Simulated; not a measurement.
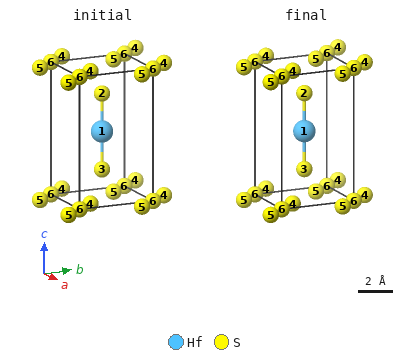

The structure of solid HfS5 (a generated structure, set up in Cmmm) before (left) and after (right) a relaxation, at one scale.

Style: ball-and-stick. Shown: the cell of the calculation, slightly off an axis.

These are results of DFT PBE, scalar-relativistic, plane waves, PAW, not measurements. (plane-wave cutoff 420 eV; k-point mesh 8 × 8 × 6; occupations gaussian; smearing width 0.1 eV; no spin polarisation; cell and atoms relaxed; force threshold 0.01 eV/Å; at most 80 steps)

Summarise the run.

Answer. The largest moves relative to the cell, 0.011 Å, are those of S4 and S5. S4 goes along [1 −1 0]. Hf stays in place. Cell: a = b 5.200 → 5.151 Å (−0.9 %), c 8.109 → 8.135 Å (+0.3 %), γ 102.4° → 104.5°. Volume −2.4 %. The space group stays Cmmm (No. 65). Over 4 accepted moves (5 points after the start) the energy falls by 0.8 meV per atom. Largest force component: 0.0086 eV/Å at the start, 0.0051 eV/Å at the end. Pressure: 0.08 GPa at the start and 0.01 GPa at the end. At 1 point the geometry stayed and the basis and grid were re-selected for the new cell (energy shift of less than 0.05 meV per atom at most each time). The run took 8.2 min on 1 thread of Intel(R) Xeon(R) Processor @ 2.50GHz (Skylake/Cascade Lake), with other jobs on the host, peak memory 0.76 GiB.

Limits of the set-up: without a dispersion correction the spacing of layers or molecules that only dispersion holds together is unreliable.
